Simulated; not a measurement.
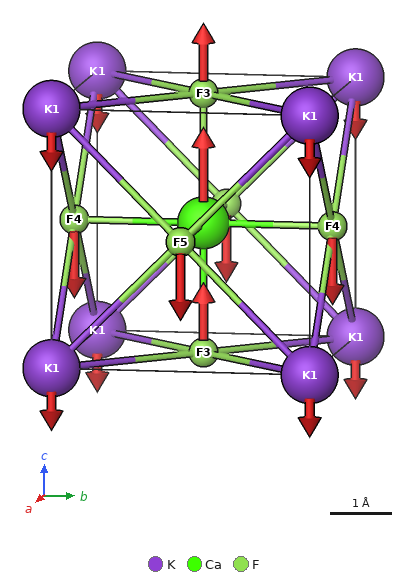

Normal modes of a crystal of KCaF3 (a generated structure) at a fixed volume, at the zone centre. The optical levels lie at 38i (×3), 37 (×3), 173 (×3), 462 (×3) cm⁻¹. One mode is drawn. The red arrows are the displacements of the atoms (eigenvector over the root of the mass), of arbitrary overall length and sign. The picture is a ball-and-stick view of the cell of the calculation, seen slightly off an axis.

The calculation used DFT PBEsol, scalar-relativistic, plane waves, PAW. Settings: plane-wave cutoff 420 eV; k-point mesh 6 × 6 × 6; occupations fixed; no spin polarisation.

Frequencies are those without the non-analytic (LO–TO) term.

Q: To which level does it belong?

A: The level at 173 cm⁻¹. This is the T₁u mode (triply degenerate; one member of the set is drawn), optical level 3 of 4, counted from below (1 lower level is imaginary, so the structure is unstable), infrared-active by symmetry. All motion is along c; it mainly bends the F–K, Ca–F bonds; the kinetic energy is shared as F 45 %, Ca 43 %, K 12 %. Its infrared intensity is 3 (D/Å)²/amu for the set.

Cost: the PBEsol phonon run behind this took 3.5 min (wall time) on one thread of Intel Xeon at 2.5 GHz (Skylake/Cascade Lake), with a peak memory of 0.89 GiB. Launch command: `dft run input.yaml --threads 1 --pin off --max-ram 2560MiB --backend cpu --events-out ev --progress --plain --runs-dir out`. The host was shared, so the time is rough. The program was a development build.
